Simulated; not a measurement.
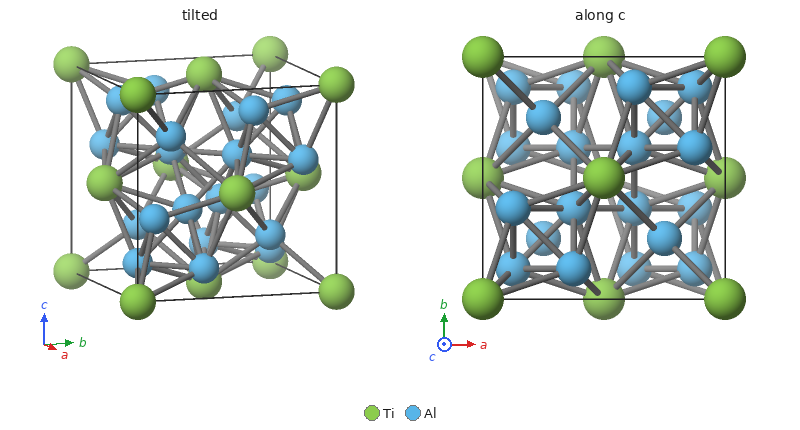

The crystal in a ball-and-stick representation, seen slightly off an axis and along the c axis. One conventional unit cell is framed, with atoms on its boundary repeated. Cell: a = 7.35 Å, b = 7.35 Å, c = 7.35 Å, α = 90.00°, β = 90.00°, γ = 90.00°.

The initial geometry was a structure type filled with these elements by a generator (whether the compound takes this form wasn't checked). Earlier steps of the study may have refined or changed the cell and positions. It was run through an electronic-structure code as a DFT input.

### Describe the crystal.

Composition: TiAl$_{5}$. It belongs to space group F-43m (No. 216) and has a face-centred cubic lattice. The cell comprises 4 formula units: 4 Ti, 20 Al. Ti is surrounded by 16 Al at about 3.0 to 3.2 Å. Al takes two kinds of site: 4c with four Ti in a tetrahedral arrangement at about 3.2 Å; 16e with six Al and three Ti (about 2.6 Å to Al, 3.0 Å to Ti). The bonds build a three-dimensional framework.

All computed values are from DFT PBE, scalar-relativistic, plane waves, PAW. Settings: a 420 eV plane-wave basis, k-points about 0.15 Å⁻¹ apart, Gaussian smearing of 0.1 eV, no spin polarisation.

### Is it conducting or gapped at this level?

No gap: in this calculation bands cross the Fermi level.

### What are the atomic charges by Bader's partition?

Ti +1.00 e; Al -0.31 to +0.22 e.

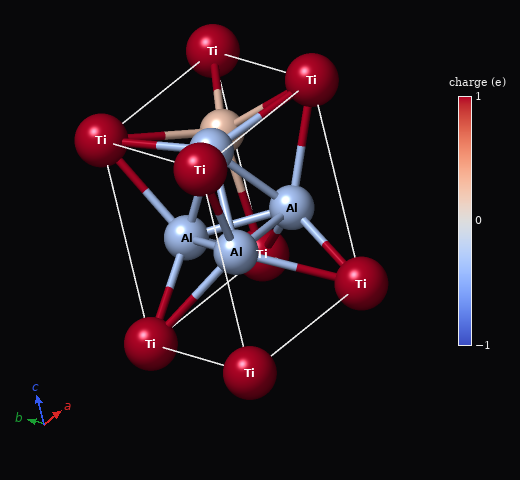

The atoms coloured by those charges. The run's cell of 6 atoms is drawn, so axes and origin can differ from the first picture.

### Can this geometry be taken as optimised?

Yes. All forces vanish to within 0.01 eV/Å. The pressure is 0.0 GPa, close to zero.

The PBE single point behind this (6 atoms in its input) took 73 s (wall time) on one thread of Arm Neoverse V1, with a peak memory of 0.43 GiB. Launch command: `dft run input.yaml --threads 1 --pin off --max-ram 2560MiB --backend cpu --events-out ev --progress --plain --runs-dir out`. The host was shared, so the time is rough. The program was a development build.
